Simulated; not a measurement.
Input file:

```
crystal:
  lattice:
    - [4.1231060133, 0.0, 0.0]
    - [0.0, 4.1231060133, 0.0]
    - [0.0, 0.0, 4.1231060133]
  atoms:
    - { symbol: Pb, position: [0.0, 0.0, 0.0] }
    - { symbol: Sn, position: [0.5, 0.5, 0.5] }
    - { symbol: O, position: [0.5, 0.5, 0.0] }
    - { symbol: O, position: [0.5, 0.0, 0.5] }
    - { symbol: O, position: [0.0, 0.5, 0.5] }
kpoints:
  mp_grid: { grid: [6, 6, 6] }
hamiltonian:
  xc: r2scan
scf:
  occupations: { method: fermi_dirac, width: 0.02 }
relax:
  f_tol: 0.005
  cell: {}
output:
  write_density: true
  write_potential: true
  elf: true
  volumetric_format: npy
```

Run with:

```sh
dft run input.yaml --threads 2 --pin off --max-ram 29491MiB --backend cpu --events-out ev --progress --plain --runs-dir out
```

Below, planes, directions and counts refer to the conventional cell (a = 4.08 Å, b = 4.08 Å, c = 4.08 Å, α = 90.00°, β = 90.00°, γ = 90.00°).

The fields are those of the relaxed geometry.

Space group Pm-3m; started from the cubic perovskite prototype, which need not be the ambient phase.

The calculation used DFT, r2SCAN, plane waves, PAW.

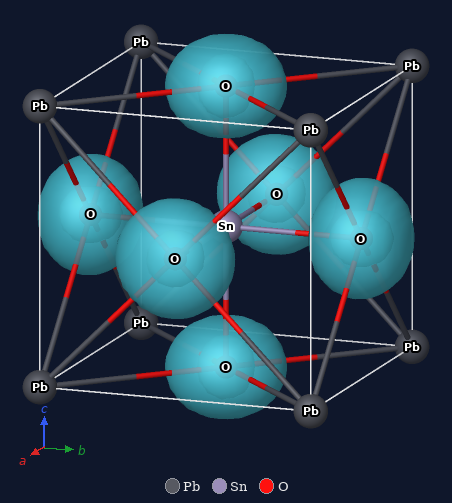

SnPbO$_{3}$. Isosurface of the electron localisation function at 0.75 (cyan), seen slightly off an axis. Core shells and regions of very low density are left out. Sticks mark near contacts.

Describe the localisation domains.

Answer. The ELF exceeds this value in three regions wrapped around O (the valence shell of each), counted in one cell of 5 atoms. Regions shared between cells count once.

Values along some short contacts:
Sn–O (2.04 Å): the ELF peaks at about 0.80 in the valence shell of O, 0.6 Å from its nucleus, and is about 0.20 at the midpoint (no shared electron pair shows on this line). Pb–O (2.88 Å): the ELF is about 0.10 at the midpoint; no shared electron pair shows on this line.

Does the calculation give a band gap?

Answer. It is gapped, with a Kohn–Sham gap of 2.2 eV at the computed k-points (the band edges may lie off the mesh, which would make the gap smaller).

Run time: the r2SCAN relaxation behind this (5 atoms in its input) took 17 s (wall time) on 2 threads of AMD EPYC 7R13 (Zen 3), with a peak memory of 0.56 GiB. The host was shared, and the program was a development build.
